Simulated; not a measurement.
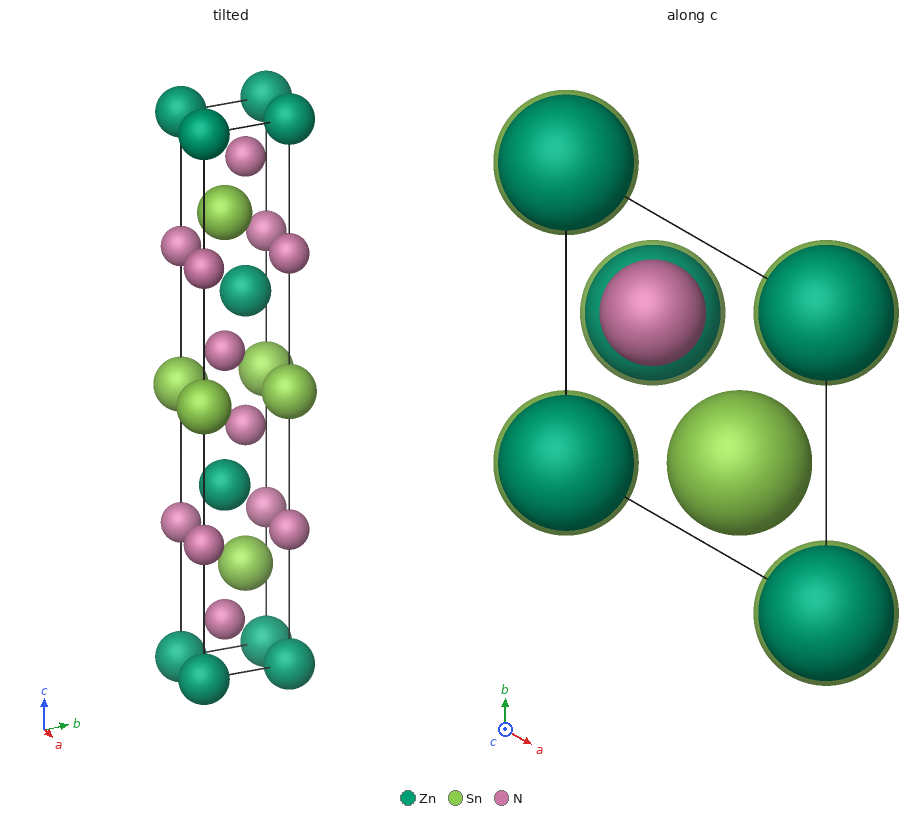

Spheres-only representation of a periodic structure, projected slightly off an axis and along the c axis. The frame is the conventional unit cell; atoms at its boundary are shown with their periodic copies.

ZnSnN2, space group R-3m (No. 166), a = 3.17 Å, b = 3.17 Å, c = 15.45 Å, α = 90.00°, β = 90.00°, γ = 120.00°.

Run with DFT, PBE, plane waves, PAW and these settings: a basis cut at 420 eV, k-points about 0.23 Å⁻¹ apart, Fermi-Dirac smearing of 0.02 eV, no spin polarisation.

**Is the electronic structure metallic or gapped?**

A semiconductor at this level, with a gap of 0.74 eV, indirect; the smallest direct gap is 0.85 eV.

**How far is the cell from zero pressure?**

The computed pressure is 6.5 GPa (compressed: it would expand).

The model was built from a structure type filled with these elements by a generator (whether the compound takes this form wasn't checked). Earlier steps of the study may have refined or changed the cell and positions. The program was used for an electronic-structure calculation on it.

At this level of theory the cell isn't at rest (compressed, at 7 GPa), so its distances can differ from those at equilibrium, the more so the softer the solid.

Time and hardware: the PBE band structure behind this (4 atoms in its input) took 4.1 s of wall time on 2 threads of Arm Neoverse V2, with a peak memory of 0.4 GiB. Launch command: `dft run input.yaml --threads 2 --pin off --max-ram 2211MiB --backend cpu --events-out ev --progress --plain --runs-dir out`. The host was shared, so the time is rough. The program was a development build.
